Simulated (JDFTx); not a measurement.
# BiS: geometry relaxation (part 2 of 2)

BiS (2 atoms in the cell); Kohn-Sham DFT of a periodic cell, PBE with D2, PseudoDojo-SR-PBE-0.5-standard + PseudoDojo-SR-PBE-0.4.1-standard, no spin polarisation (JDFTx 1.7.0 (patched build)); cutoff 897.98 eV, 7×7×7 k-mesh, fermi-dirac of 0.05 eV. The structure was made by swapping elements on the sites of another compound; it need not be a known phase.

Geometry of the input (Å; fractional positions):
```
4.0029  0.0000  0.0000
0.0000  4.0029  0.0000
0.0000  0.0000  4.0029
Bi 0.5000  0.5000  0.5000
S  0.0000  0.0000  0.0000
```

Output, continued
```
# Ionic positions in lattice coordinates:
ion Bi   0.500000000000000   0.500000000000000   0.500000000000000 1
ion S   0.000000000000000   0.000000000000000   0.000000000000000 1

# Forces in Cartesian coordinates:
force Bi   0.000000000000000  -0.000000000000000   0.000000000000000 1
force S   0.000000000000000   0.000000000000000   0.000000000000000 1

# Energy components:
   Eewald =      -66.3786107792412707
       EH =       15.6403163375902547
     Eloc =      -46.7516016502531073
      Enl =      -13.8525704186071810
     EvdW =       -0.0238685666116254
      Exc =      -24.8241036404397271
 Exc_core =       11.4525471849126159
       KE =       43.1169188686362190
-------------------------------------
     Etot =      -81.6209726640138058
       TS =        0.0006467156991019
-------------------------------------
        F =      -81.6216193797129108

LatticeMinimize: Iter:   2  F: -81.621619379712911  |grad|_K:  9.885e-03  alpha:  8.279e-01  linmin:  1.000e+00

#--- Lowdin population analysis ---
# oxidation-state Bi +0.528
# oxidation-state S -0.424

-------- Electronic minimization -----------
Will mix electronic density at each iteration.
	FillingsUpdate:  mu: +0.460281069  nElectrons: 21.000000
	FillingsUpdate:  mu: +0.416434859  nElectrons: 21.000000
SCF: Cycle:  0   F: -81.622737298387264   dF: -1.477e-03   |Residual|: 5.907e-03   |deigs|: 4.426e-04
	FillingsUpdate:  mu: +0.416650492  nElectrons: 21.000000
SCF: Cycle:  1   F: -81.622840399242193   dF: -1.031e-04   |Residual|: 1.773e-03   |deigs|: 1.595e-03
	FillingsUpdate:  mu: +0.416770104  nElectrons: 21.000000
SCF: Cycle:  2   F: -81.622844543416718   dF: -4.144e-06   |Residual|: 7.179e-04   |deigs|: 5.177e-04
	FillingsUpdate:  mu: +0.416831642  nElectrons: 21.000000
SCF: Cycle:  3   F: -81.622844911593290   dF: -3.682e-07   |Residual|: 2.396e-04   |deigs|: 1.648e-04
	FillingsUpdate:  mu: +0.416857361  nElectrons: 21.000000
SCF: Cycle:  4   F: -81.622844956141677   dF: -4.455e-08   |Residual|: 7.464e-05   |deigs|: 5.496e-05
	FillingsUpdate:  mu: +0.416859700  nElectrons: 21.000000
SCF: Cycle:  5   F: -81.622844965003367   dF: -8.862e-09   |Residual|: 2.162e-05   |deigs|: 2.065e-05
	FillingsUpdate:  mu: +0.416859389  nElectrons: 21.000000
SCF: Cycle:  6   F: -81.622844967787501   dF: -2.784e-09   |Residual|: 8.110e-06   |deigs|: 1.646e-05
	FillingsUpdate:  mu: +0.416859042  nElectrons: 21.000000
SCF: Cycle:  7   F: -81.622844968332444   dF: -5.449e-10   |Residual|: 1.408e-06   |deigs|: 1.776e-05
	FillingsUpdate:  mu: +0.416859202  nElectrons: 21.000000
SCF: Cycle:  8   F: -81.622844968533869   dF: -2.014e-10   |Residual|: 1.340e-06   |deigs|: 5.755e-05
SCF: Converged (|Delta E|<1.000000e-09 for 2 iters).

Setting wave functions to eigenvectors of Hamiltonian
# Lattice vectors:
R =
[      6.82009            0            0  ]
[            0      6.82009            0  ]
[            0            0      6.82009  ]
unit cell volume = 317.227

# Strain tensor in Cartesian coordinates:
[   -0.0984044            0            0  ]
[            0   -0.0984044            0  ]
[            0            0   -0.0984044  ]

# Stress tensor in Cartesian coordinates [Eh/a0^3]:
[   2.0658e-05            0            0  ]
[            0   2.0658e-05            0  ]
[            0            0   2.0658e-05  ]

# Ionic positions in lattice coordinates:
ion Bi   0.500000000000000   0.500000000000000   0.500000000000000 1
ion S   0.000000000000000   0.000000000000000   0.000000000000000 1

# Forces in Cartesian coordinates:
force Bi   0.000000000000000  -0.000000000000000  -0.000000000000000 1
force S  -0.000000000000000  -0.000000000000000   0.000000000000000 1

# Energy components:
   Eewald =      -64.8732574115001626
       EH =       16.3318627893148403
     Eloc =      -48.8918598980378221
      Enl =      -13.8643702028268372
     EvdW =       -0.0236852059441908
      Exc =      -24.7814955901641341
 Exc_core =       11.4525470028336436
       KE =       43.0279199932185321
-------------------------------------
     Etot =      -81.6223385231061229
       TS =        0.0005064454277423
-------------------------------------
        F =      -81.6228449685338688

LatticeMinimize: Iter:   3  F: -81.622844968533869  |grad|_K:  1.501e-03  alpha:  1.000e+00  linmin:  1.000e+00

#--- Lowdin population analysis ---
# oxidation-state Bi +0.532
# oxidation-state S -0.438

-------- Electronic minimization -----------
Will mix electronic density at each iteration.
	FillingsUpdate:  mu: +0.416859202  nElectrons: 21.000000
	FillingsUpdate:  mu: +0.422353327  nElectrons: 21.000000
SCF: Cycle:  0   F: -81.622874157338813   dF: -2.846e-05   |Residual|: 8.106e-04   |deigs|: 6.994e-05
	FillingsUpdate:  mu: +0.422324601  nElectrons: 21.000000
SCF: Cycle:  1   F: -81.622876086531932   dF: -1.929e-06   |Residual|: 2.496e-04   |deigs|: 2.183e-04
	FillingsUpdate:  mu: +0.422308550  nElectrons: 21.000000
[... 3 further cycles ...]
SCF: Cycle:  5   F: -81.622876206793194   dF: -4.101e-10   |Residual|: 1.785e-06   |deigs|: 2.749e-05
	FillingsUpdate:  mu: +0.422296909  nElectrons: 21.000000
SCF: Cycle:  6   F: -81.622876206884783   dF: -9.159e-11   |Residual|: 1.168e-06   |deigs|: 2.884e-05
SCF: Converged (|Delta E|<1.000000e-09 for 2 iters).

Setting wave functions to eigenvectors of Hamiltonian
# Lattice vectors:
R =
[      6.79991            0            0  ]
[            0      6.79991            0  ]
[            0            0      6.79991  ]
unit cell volume = 314.419

# Strain tensor in Cartesian coordinates:
[    -0.101073            0            0  ]
[            0    -0.101073            0  ]
[            0            0    -0.101073  ]

# Stress tensor in Cartesian coordinates [Eh/a0^3]:
[  1.43823e-06            0            0  ]
[            0  1.43823e-06            0  ]
[            0            0  1.43823e-06  ]

# Ionic positions in lattice coordinates:
ion Bi   0.500000000000000   0.500000000000000   0.500000000000000 1
ion S  -0.000000000000000  -0.000000000000000   0.000000000000000 1

# Forces in Cartesian coordinates:
force Bi   0.000000000000000   0.000000000000000   0.000000000000000 1
force S  -0.000000000000000  -0.000000000000000  -0.000000000000000 1

# Energy components:
   Eewald =      -65.0658424002593989
       EH =       16.2421562627801777
     Eloc =      -48.6165872766694207
      Enl =      -13.8628170686538024
     EvdW =       -0.0236893157843749
      Exc =      -24.7867955996936580
 Exc_core =       11.4525470881532954
       KE =       43.0386769665050295
-------------------------------------
     Etot =      -81.6223513436221424
       TS =        0.0005248632626354
-------------------------------------
        F =      -81.6228762068847828

LatticeMinimize: Iter:   4  F: -81.622876206884783  |grad|_K:  1.035e-04  alpha:  1.000e+00  linmin: -1.000e+00

#--- Lowdin population analysis ---
# oxidation-state Bi +0.532
# oxidation-state S -0.436

-------- Electronic minimization -----------
Will mix electronic density at each iteration.
	FillingsUpdate:  mu: +0.422296909  nElectrons: 21.000000
	FillingsUpdate:  mu: +0.422684826  nElectrons: 21.000000
SCF: Cycle:  0   F: -81.622876335297377   dF: -1.320e-07   |Residual|: 5.253e-05   |deigs|: 2.891e-05
	FillingsUpdate:  mu: +0.422682804  nElectrons: 21.000000
SCF: Cycle:  1   F: -81.622876353818867   dF: -1.852e-08   |Residual|: 1.851e-05   |deigs|: 3.064e-05
	FillingsUpdate:  mu: +0.422681664  nElectrons: 21.000000
SCF: Cycle:  2   F: -81.622876354882038   dF: -1.063e-09   |Residual|: 6.555e-06   |deigs|: 2.585e-05
	FillingsUpdate:  mu: +0.422681205  nElectrons: 21.000000
SCF: Cycle:  3   F: -81.622876355039338   dF: -1.573e-10   |Residual|: 3.083e-06   |deigs|: 2.489e-05
	FillingsUpdate:  mu: +0.422680892  nElectrons: 21.000000
SCF: Cycle:  4   F: -81.622876355064903   dF: -2.557e-11   |Residual|: 8.412e-07   |deigs|: 2.380e-05
SCF: Converged (|Delta E|<1.000000e-09 for 2 iters).

Setting wave functions to eigenvectors of Hamiltonian
# Lattice vectors:
R =
[      6.79849            0            0  ]
[            0      6.79849            0  ]
[            0            0      6.79849  ]
unit cell volume = 314.222

# Strain tensor in Cartesian coordinates:
[     -0.10126            0            0  ]
[            0     -0.10126            0  ]
[            0            0     -0.10126  ]

# Stress tensor in Cartesian coordinates [Eh/a0^3]:
[  7.55992e-08            0            0  ]
[            0  7.55992e-08            0  ]
[            0            0  7.55992e-08  ]

# Ionic positions in lattice coordinates:
ion Bi   0.500000000000000   0.500000000000000   0.500000000000000 1
ion S  -0.000000000000000  -0.000000000000000   0.000000000000000 1

# Forces in Cartesian coordinates:
force Bi  -0.000000000000000  -0.000000000000000  -0.000000000000000 1
force S   0.000000000000000  -0.000000000000000   0.000000000000000 1

# Energy components:
   Eewald =      -65.0793957670519205
       EH =       16.2358594989449863
     Eloc =      -48.5972368086015365
      Enl =      -13.8627091724799190
     EvdW =       -0.0236898032686320
      Exc =      -24.7871713616985438
 Exc_core =       11.4525470952975628
       KE =       43.0394461510529212
-------------------------------------
     Etot =      -81.6223501678050809
       TS =        0.0005261872598164
-------------------------------------
        F =      -81.6228763550649035

LatticeMinimize: Iter:   5  F: -81.622876355064903  |grad|_K:  5.439e-06  alpha:  1.000e+00  linmin: -1.000e+00

#--- Lowdin population analysis ---
# oxidation-state Bi +0.532
# oxidation-state S -0.436

-------- Electronic minimization -----------
Will mix electronic density at each iteration.
	FillingsUpdate:  mu: +0.422680892  nElectrons: 21.000000
	FillingsUpdate:  mu: +0.422700975  nElectrons: 21.000000
SCF: Cycle:  0   F: -81.622876355035402   dF: -5.272e-11   |Residual|: 1.241e-06   |deigs|: 2.154e-05
	FillingsUpdate:  mu: +0.422700909  nElectrons: 21.000000
SCF: Cycle:  1   F: -81.622876355399612   dF: -3.642e-10   |Residual|: 1.824e-06   |deigs|: 3.968e-05
SCF: Converged (|Delta E|<1.000000e-09 for 2 iters).

Setting wave functions to eigenvectors of Hamiltonian
# Lattice vectors:
R =
[      6.79842            0            0  ]
[            0      6.79842            0  ]
[            0            0      6.79842  ]
unit cell volume = 314.212

# Strain tensor in Cartesian coordinates:
[     -0.10127            0            0  ]
[            0     -0.10127            0  ]
[            0            0     -0.10127  ]

# Stress tensor in Cartesian coordinates [Eh/a0^3]:
[   -5.254e-08            0            0  ]
[            0   -5.254e-08            0  ]
[            0            0   -5.254e-08  ]

# Ionic positions in lattice coordinates:
ion Bi   0.500000000000000   0.500000000000000   0.500000000000000 1
ion S  -0.000000000000000  -0.000000000000000   0.000000000000000 1

# Forces in Cartesian coordinates:
force Bi   0.000000000000000   0.000000000000000   0.000000000000000 1
force S   0.000000000000000  -0.000000000000000  -0.000000000000000 1

# Energy components:
   Eewald =      -65.0800974259940261
       EH =       16.2355230801809363
     Eloc =      -48.5962211650584592
      Enl =      -13.8627006436211886
     EvdW =       -0.0236898292256721
      Exc =      -24.7871892550830957
 Exc_core =       11.4525470956533457
       KE =       43.0394780442870726
-------------------------------------
     Etot =      -81.6223500988610908
       TS =        0.0005262565385225
-------------------------------------
        F =      -81.6228763553996117

LatticeMinimize: Iter:   6  F: -81.622876355399612  |grad|_K:  3.780e-06  alpha:  1.000e+00  linmin:  1.000e+00
LatticeMinimize: Converged (|Delta F|<1.000000e-06 for 2 iters).

#--- Lowdin population analysis ---
# oxidation-state Bi +0.532
# oxidation-state S -0.436

Dumping 'run.eigStats' ...
	eMin: -0.452510 at state 0 ( [ +0.000000 +0.000000 +0.000000 ] spin 0 )
	HOMO: +0.421912 at state 7 ( [ +0.000000 +0.285714 +0.285714 ] spin 0 )
	mu  : +0.422701
	LUMO: +0.423933 at state 14 ( [ +0.142857 +0.285714 +0.428571 ] spin 0 )
	eMax: +0.983006 at state 19 ( [ +0.428571 +0.428571 +0.428571 ] spin 0 )
	HOMO-LUMO gap: +0.002021
	Optical gap  : +0.031446 at state 18 ( [ +0.285714 +0.428571 +0.428571 ] spin 0 )
Done!
```

Trajectory as extended XYZ (Å, eV, eV/Å), 7 frames, from step=0 to step=6
```
2
Lattice="4.0029 0.0000 0.0000 0.0000 4.0029 0.0000 0.0000 0.0000 4.0029" Properties=species:S:1:pos:R:3:forces:R:3 step=0 energy=-2220.28035
Bi    2.0015    2.0015    2.0015    0.0000   0.0000   0.0000
S     0.0000    0.0000    0.0000    0.0000   0.0000   0.0000
2
Lattice="3.9236 0.0000 0.0000 0.0000 3.9236 0.0000 0.0000 0.0000 3.9236" Properties=species:S:1:pos:R:3:forces:R:3 step=1 energy=-2220.52852
Bi    1.9618    1.9618    1.9618    0.0000   0.0000   0.0000
S     0.0000    0.0000    0.0000    0.0000   0.0000   0.0000
2
Lattice="3.5272 0.0000 0.0000 0.0000 3.5272 0.0000 0.0000 0.0000 3.5272" Properties=species:S:1:pos:R:3:forces:R:3 step=2 energy=-2221.03741
Bi    1.7636    1.7636    1.7636    0.0000   0.0000   0.0000
S     0.0000    0.0000    0.0000    0.0000   0.0000   0.0000
2
Lattice="3.6090 0.0000 0.0000 0.0000 3.6090 0.0000 0.0000 0.0000 3.6090" Properties=species:S:1:pos:R:3:forces:R:3 step=3 energy=-2221.07076
Bi    1.8045    1.8045    1.8045    0.0000   0.0000   0.0000
S     0.0000    0.0000    0.0000    0.0000   0.0000   0.0000
2
Lattice="3.5984 0.0000 0.0000 0.0000 3.5984 0.0000 0.0000 0.0000 3.5984" Properties=species:S:1:pos:R:3:forces:R:3 step=4 energy=-2221.07161
Bi    1.7992    1.7992    1.7992    0.0000   0.0000   0.0000
S     0.0000    0.0000    0.0000    0.0000   0.0000   0.0000
2
Lattice="3.5976 0.0000 0.0000 0.0000 3.5976 0.0000 0.0000 0.0000 3.5976" Properties=species:S:1:pos:R:3:forces:R:3 step=5 energy=-2221.07162
Bi    1.7988    1.7988    1.7988    0.0000   0.0000   0.0000
S     0.0000    0.0000    0.0000    0.0000   0.0000   0.0000
2
Lattice="3.5976 0.0000 0.0000 0.0000 3.5976 0.0000 0.0000 0.0000 3.5976" Properties=species:S:1:pos:R:3:forces:R:3 step=6 energy=-2221.07162
Bi    1.7988    1.7988    1.7988    0.0000   0.0000   0.0000
S     0.0000    0.0000    0.0000    0.0000   0.0000   0.0000
```

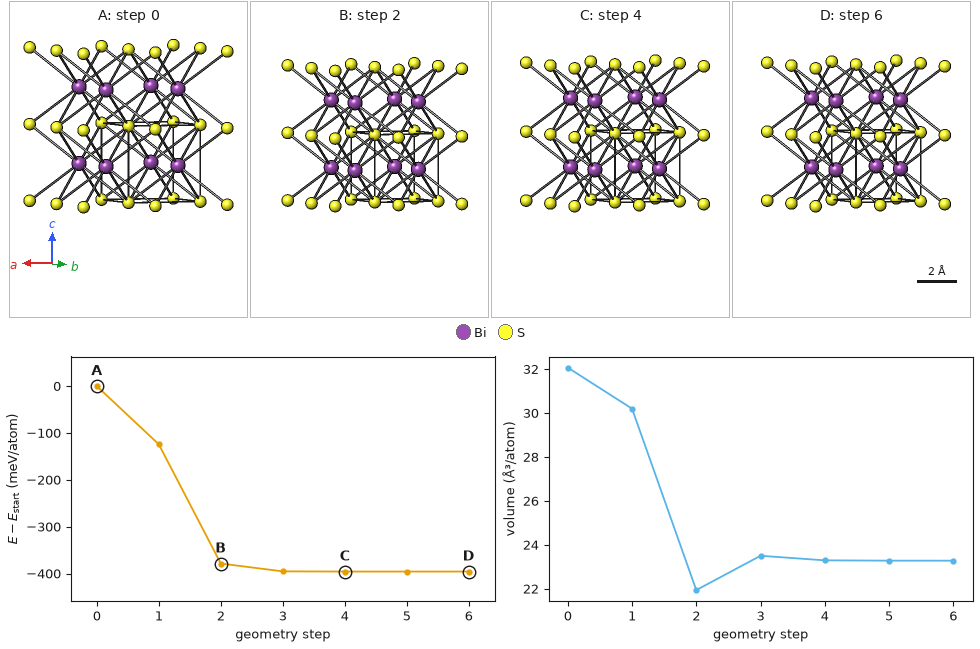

Fig. 1: Frames of the relaxation (ball-and-stick view of the cell of the calculation, repeated 2 × 2 × 2, seen at an oblique angle) above the curves, on which the letters mark them (steps are counted from 0).

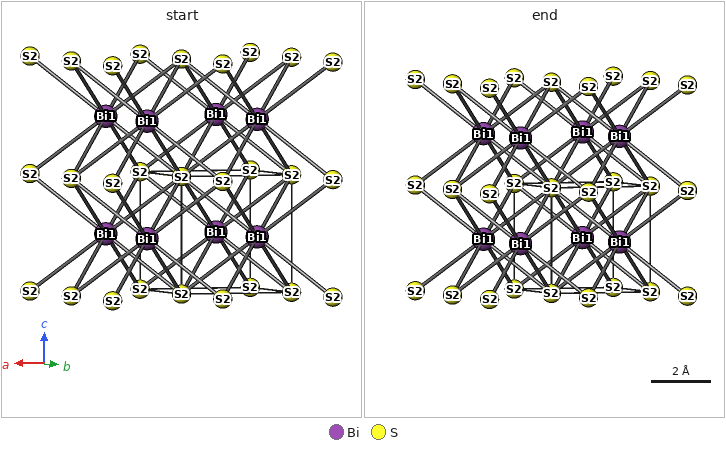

Fig. 2: Before (left) and after (right) the relaxation, at one scale (ball-and-stick view of the cell of the calculation, repeated 2 × 2 × 2, seen at an oblique angle). No atom moves by more than 0.005 Å relative to the cell. The volume changes by −27.4 %, with a = b = c 4.003 → 3.598 Å (−10.1 %). Among the contacts that change: Bi1–S2 3.467 → 3.116 Å. The space group stays Pm-3m (No. 221). The energy falls by 396 meV per atom in 6 geometry steps. All forces vanish by symmetry, so only the cell relaxes. (Atoms are counted from 1 in the order of the input.)

Results in brief

- outcome: converged
- space group (tolerance 0.01 Å): Pm-3m (221)
- electrons treated: 21
- free energy: −2221.0716 eV
- Fermi energy: 11.502 eV
- gap on the k-point mesh: none (metallic)
- pressure: 0.00 GPa
- final volume: 46.56 Å³
- largest force (length of the vector) at the end: under 0.001 eV/Å
- final cell: a = 3.598 Å, b = 3.598 Å, c = 3.598 Å, α = 90.00°, β = 90.00°, γ = 90.00°
- hardware: 1 thread of Arm Neoverse V2, 24 GiB of memory available, shared host

Spin–orbit coupling is left out, which matters for Bi. The cell holds an odd number of electrons but the run has no spin polarisation.
